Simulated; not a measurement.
Structure (in its standard cell), the geometry relaxed (final pressure about 4.3 GPa) with DFT, PAW plane waves, pbe+U; the starting structure was generated, so it need not be a known form of this composition:

```cif
data_structure
_symmetry_space_group_name_H-M 'P 1'
_symmetry_Int_Tables_number 1
_cell_length_a 7.0032
_cell_length_b 4.1812
_cell_length_c 8.0621
_cell_angle_alpha 90.000
_cell_angle_beta 90.000
_cell_angle_gamma 90.000
_cell_volume 236.07
loop_
_atom_site_label
_atom_site_type_symbol
_atom_site_fract_x
_atom_site_fract_y
_atom_site_fract_z
_atom_site_occupancy
Rh1 Rh 0.14490 0.25000 0.08123 1
Rh2 Rh 0.35510 0.75000 0.58123 1
Rh3 Rh 0.64490 0.25000 0.41877 1
Rh4 Rh 0.85510 0.75000 0.91877 1
Zr1 Zr 0.01654 0.25000 0.68664 1
Zr2 Zr 0.48346 0.75000 0.18664 1
Zr3 Zr 0.51654 0.25000 0.81336 1
Zr4 Zr 0.98346 0.75000 0.31336 1
Sb1 Sb 0.26875 0.25000 0.39001 1
Sb2 Sb 0.23125 0.75000 0.89001 1
Sb3 Sb 0.76875 0.25000 0.10999 1
Sb4 Sb 0.73125 0.75000 0.60999 1
```

Predict the [111] zone-axis pattern (200 kV, kinematic, B = 0.8 Å²).

The spots form an oblique net whose two shortest vectors correspond to d = 5.29 Å and 3.71 Å, 72.4° apart. They are -1 0 1 and 0 -1 1. The pattern has symmetry 2. A glide plane extinguishes reflections such as 1 -1 0, 3 -3 0; reflections such as 0 2 -2 are allowed by the space group alone, but for these atoms absent or too weak to see.

Strongest reflections with d > 1.08 Å, one of each family (|F|² from tabulated Gaussian fits of the electron scattering factors, times a small damping for the curvature of the Ewald sphere):

```json
{"hkl": "2 -1 -1", "d (Å)": "2.547", "I (strongest = 100)": "100"}
{"hkl": "1 1 -2", "d (Å)": "2.681", "I (strongest = 100)": "69"}
{"hkl": "0 3 -3", "d (Å)": "1.237", "I (strongest = 100)": "38"}
{"hkl": "2 0 -2", "d (Å)": "2.644", "I (strongest = 100)": "37"}
{"hkl": "3 1 -4", "d (Å)": "1.433", "I (strongest = 100)": "36"}
{"hkl": "3 -2 -1", "d (Å)": "1.529", "I (strongest = 100)": "26"}
```

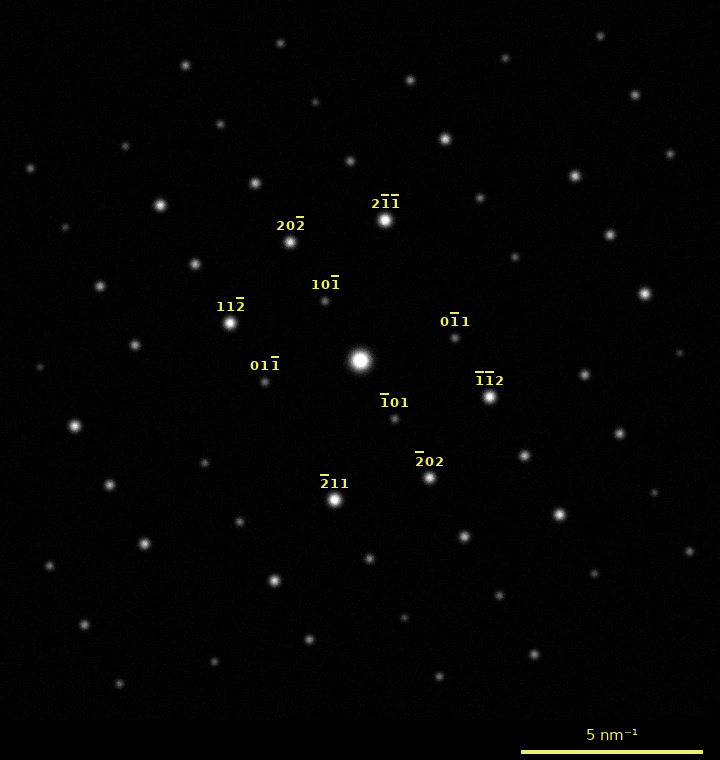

Calculated pattern, seen from the source side with [111] pointing towards the source.

Cost: the run behind this (12 atoms in its input) took 2.4 min (wall time) on 2 threads of Intel Xeon 6975P-C (Granite Rapids), with a peak memory of 1.2 GiB. The command was `dft run input.yaml --threads 2 --pin off --max-ram 3584MiB --backend cpu --events-out ev --progress --plain --runs-dir out`. The host was shared, so the time is rough. The program was a development build.
